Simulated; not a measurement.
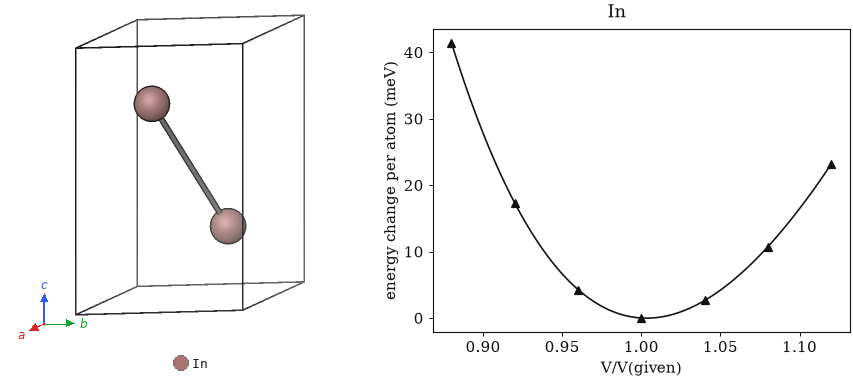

The plot gives the computed energy change per atom against V/V(given) for In, space group P6_3/mmc (No. 194). The conventional cell is drawn beside the plot.

Starting cell:
```xyz
2
Lattice="3.5600 0.0000 0.0000 -1.7800 3.0831 0.0000 0.0000 0.0000 5.7213" Properties=species:S:1:pos:R:3 pbc="T T T"
In    0.0000    2.0554    1.4303
In    1.7800    1.0277    4.2910
```

Method: plane-wave DFT, scalar-relativistic PAW made under PBE with cores redone for the functional, no dispersion; the given relaxed cell is scaled uniformly, energy at zero smearing counts from the unscaled cell, pressure at the given Fermi-Dirac smearing is positive in compression. Level: BLYP, no spin polarisation.

- wave cutoff: 420 eV
- smearing width: 0.1 eV
- k mesh: 12×12×6

V(given) is 31.40 Å³/atom.

This calculation gives: equilibrium volume 31.50 Å³/atom and bulk modulus 21.6 GPa.

Now the level changes from BLYP to LDA, each curve being scaled from that level's own relaxed cell. The second calculation uses k mesh 12×12×7. What happens?

The equilibrium volume falls from 31.50 to 24.71 Å³/atom (−22 %) and the bulk modulus rises from 21.6 to 48.9 GPa (+126 %). As usual, the local density approximation binds more tightly than this gradient-corrected functional.

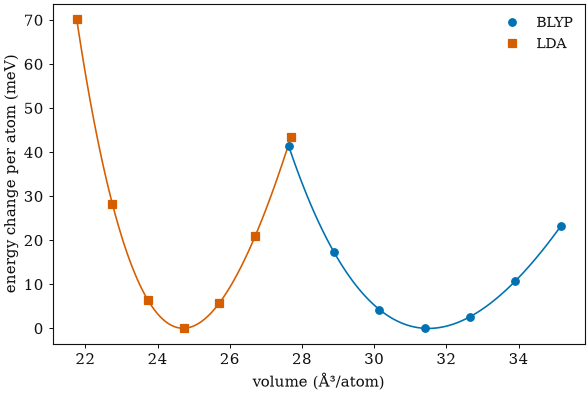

The two results together.

V0 and the bulk modulus come from third-order Birch–Murnaghan fits.

Time and hardware: 14 timed runs behind this (inputs of 2 atoms) needed 1.3 to 4.9 s of wall time each (median 2.4 s), on 2 threads of Arm Neoverse V2 or Intel Xeon Platinum 8259CL (Skylake/Cascade Lake). The hosts were shared, and the program was a development build.
